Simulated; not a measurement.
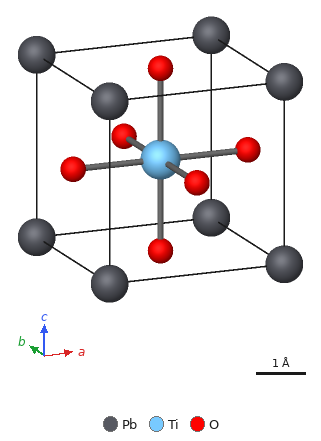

Normal modes of solid TiPbO$_{3}$ (a generated structure) at a fixed volume, space group Pm-3m (No. 221), at the zone centre. The picture is a ball-and-stick view of the cell of the calculation, seen slightly off an axis. Only the shorter bonds are drawn.

Theory: DFT PBE+D3(BJ), scalar-relativistic, plane waves, PAW.

The input:
```yaml
crystal:
  lattice:
    - [3.9409, 0.0, 0.0]
    - [0.0, 3.9409, 0.0]
    - [0.0, 0.0, 3.9409]
  atoms:
    - { symbol: Pb, position: [0.0, 0.0, 0.0] }
    - { symbol: Ti, position: [0.5, 0.5, 0.5] }
    - { symbol: O, position: [0.5, 0.5, 0.0] }
    - { symbol: O, position: [0.5, 0.0, 0.5] }
    - { symbol: O, position: [0.0, 0.5, 0.5] }
basis:
  ecutwfc: 420
kpoints:
  mp_grid: { grid: [8, 8, 8] }
hamiltonian:
  xc: pbe
  dispersion: d3bj
scf:
  occupations: { method: fixed }
output:
  eigenvalues: true
phonons:
  method: dfpt
  dielectric: true
  rigid_motions: translations
  eigenvectors: true
```

Launched with:
```bash
dft run input.yaml --threads 2 --pin off --max-ram 7168MiB --backend cpu --events-out ev --progress --plain --runs-dir out
```

Frequencies are those without the non-analytic (LO–TO) term.

Q: List the optical modes.

A: The calculation's cell holds 5 atoms, so there are 12 optical modes, in 4 levels. The optical modes span 3T₁u + T₂u. One level is unstable (imaginary frequency).

```
level  symmetry  frequency (cm⁻¹)         activity
    1       T₁u              165i  infrared-active
    2       T₁u               100  infrared-active
    3       T₂u               233           silent
    4       T₁u               478  infrared-active
```

The modes drawn as arrows (one member of each degenerate set):

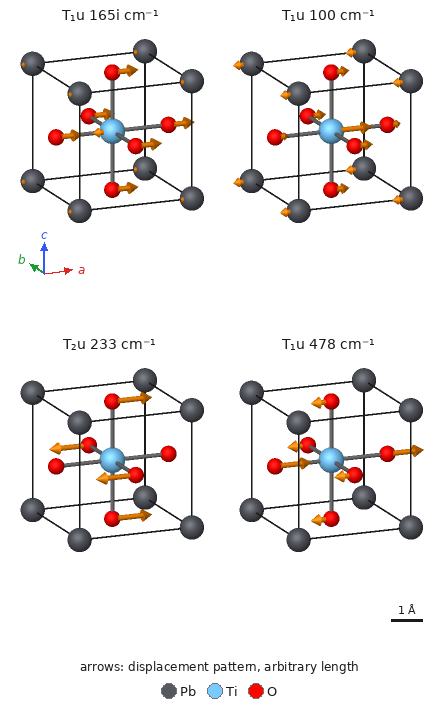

The PBE+D3(BJ) phonon run behind this took 59 s (wall time) on 2 threads of Intel Xeon 6975P-C (Granite Rapids), with a peak memory of 1.4 GiB. The host was shared, so the time is rough. The program was a development build.
